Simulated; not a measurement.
System: BN, space group P-6m2 (No. 187) (cell built by us, not taken from a database).

Starting cell:
```xyz
4
Lattice="2.5121 0.0000 0.0000 -1.2561 2.1756 0.0000 0.0000 0.0000 8.5180" Properties=species:S:1:pos:R:3 pbc="T T T"
B     0.0000    0.0000    4.2590
B     0.0000    1.4504    0.0000
N     0.0000    1.4504    4.2590
N     1.2561    0.7252    0.0000
```

Computed with an electronic-structure code: proper piezoelectric stress tensor of an insulator from Berry phases at small strains, Voigt columns xx yy zz yz xz xy, Cartesian axes of the cell vectors; plane waves with PAW datasets, Γ-centred k mesh. Level: PBE, no spin polarisation.

wave cutoff 420 eV; k mesh 12×12×4; occupations fixed; pressure 0 GPa; ions relaxed; strain amplitude 0.002.

Predict the piezoelectric tensor e in Voigt notation.

The largest components, equal in size at 0.323 C/m², are e16, e21 and e22. Three components exceed 1 % of the largest: e16 = 0.323, e21 = 0.323, e22 = −0.323 C/m².

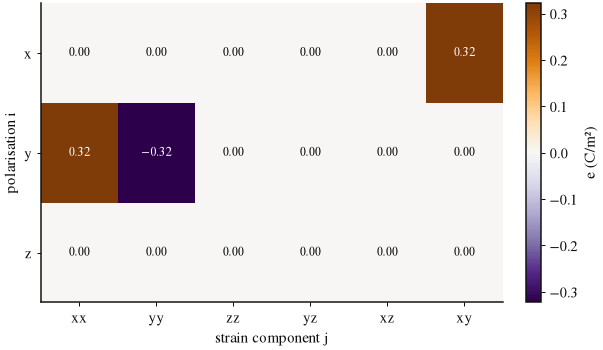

The PBE elastic-constant run behind this (4 atoms in its input) took 1.9 min of wall time on one thread of Intel Xeon at 2.7 GHz, with a peak memory of 0.45 GiB. The host was shared with other jobs. The program was a development build.
